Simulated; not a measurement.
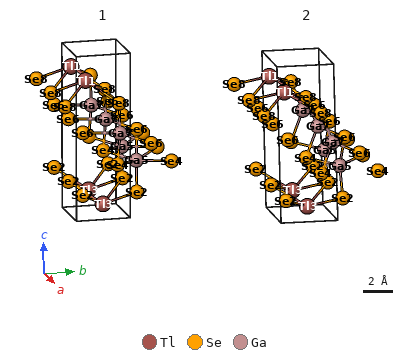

Two geometries of crystalline TlGaSe2 (a generated structure, set up in P1), drawn at one scale. One is the start of a relaxation, the other its converged end. A ball-and-stick model of the cell of the calculation, repeated 2 × 1 × 1 with one cell outlined, seen slightly off an axis.

Method: DFT, PBEsol, plane waves, PAW. Set-up: plane-wave cutoff 420 eV; k-point mesh 4 × 4 × 2; occupations fermi dirac; smearing width 0.05 eV; no spin polarisation; cell and atoms relaxed; force threshold 0.01 eV/Å; at most 120 steps.

Question: Which geometry has the lower energy?

Answer: Structure 2 is the relaxed one. Case: shaken. The energy falls by 95.0 meV per atom in 12 accepted moves (13 points after the start). Largest force component: 1.9 eV/Å at the start, 0.0092 eV/Å at the end. Pressure: 4.28 GPa at the start and 0.00 GPa at the end. The SCF was repeated once at an unchanged geometry on a basis and grid sized afresh for the cell, which shifted the energy by 0.3 meV per atom at most. The largest move relative to the cell is that of Ga7, 0.59 Å along [1 3 0]. Largest moves by element: Ga 0.59 Å, Se 0.32 Å, Tl 0.31 Å. The volume changes by +6.3 %, with a 3.920 → 4.185 Å (+6.8 %), b 3.973 → 4.185 Å (+5.3 %), c 12.159 → 11.514 Å (−5.3 %), α 90.1° → 92.5°, β 90.2° → 92.0°, γ 89.3° → 90.0°. Near-neighbour distances that change, for instance: Se6–Ga7 2.938 → 3.466 Å, Se4–Ga5 2.980 → 3.479 Å, Se4–Ga5 (another image) 3.028 → 3.462 Å, Se2–Tl3 2.908 → 3.118 Å. Among the angles between lasting bonds that change: Se4–Ga7–Se8 172.1° → 138.6°, Se2–Ga5–Se6 171.1° → 138.6°, Tl1–Se8–Ga7 114.9° → 95.0°. The space group stays P1 (No. 1). Cost: 76 s on 4 threads of Arm Neoverse V2 (shared host), peak memory 0.68 GiB.
